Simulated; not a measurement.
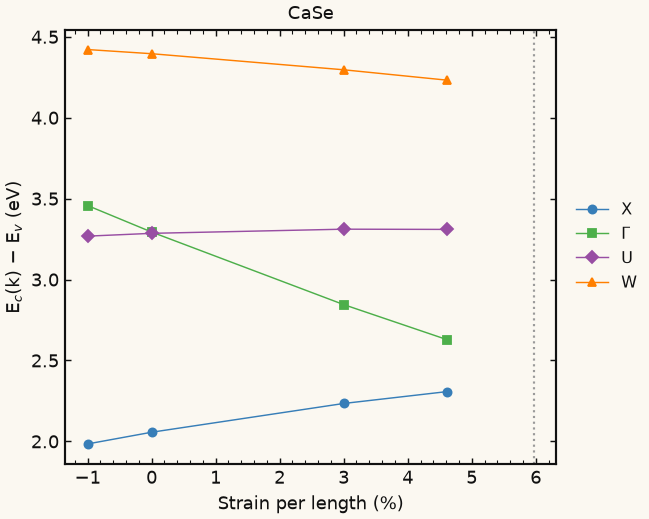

Lowest conduction level at each named k point, counted from the valence-band top at Γ. The names follow the standardised cell of this lattice; in reduced coordinates of the cell that was run, X is (0.5, 0, 0.5), U is (0.625, 0.25, 0.625) and W is (0.5, 0.25, 0.75). One run is left out (dotted line).

System: rocksalt CaSe, space group Fm-3m (No. 225), 2 atoms in the primitive cell, relaxed with r2SCAN; unstrained, cubic a = 5.935 Å. All lengths are scaled by the strain listed; symmetry fixes the atoms. Points keep the names and reduced coordinates of the unstrained primitive cell. Computed with an electronic-structure code: PBE, built-in PAW set, no spin polarisation, no spin-orbit coupling, 8×8×8 k mesh, 420 eV cutoff, Fermi-Dirac smearing of 0.02 eV.

| strain | X (eV) | Γ (eV) | U (eV) | W (eV) |
| --- | --- | --- | --- | --- |
| −1 % | 1.98 | 3.46 | 3.27 | 4.42 |
| 0 % | 2.06 | 3.29 | 3.29 | 4.40 |
| +3 % | 2.23 | 2.85 | 3.31 | 4.30 |
| +4.62 % | 2.31 | 2.63 | 3.31 | 4.23 |

> What does the missing run, at +5.97 %, give?

Fits through the other points give 2.39 eV at X (a straight line), 2.46 eV at Γ (a parabola), 3.33 eV at U (a straight line) and 4.19 eV at W (a straight line). The run itself gives 2.36, 2.46, 3.30 and 4.17 eV, within 0.03 eV of the estimates.

Spin-orbit coupling is left out, which matters for Se. LDA, GGA and most meta-GGA functionals understate gaps.

Time and hardware: 5 timed runs behind this (PBE single point; inputs of 2 atoms) needed 0.7 to 3.8 s of wall time each (median 1.2 s), on 2 to 4 threads of Arm Neoverse V1 (where recorded). Launch command of the longest: `dft run input.yaml --threads 2 --pin off --max-ram 2211MiB --backend cpu --events-out ev --progress --plain --runs-dir out`. Some hosts were shared, so the times are rough. The program was a development build.
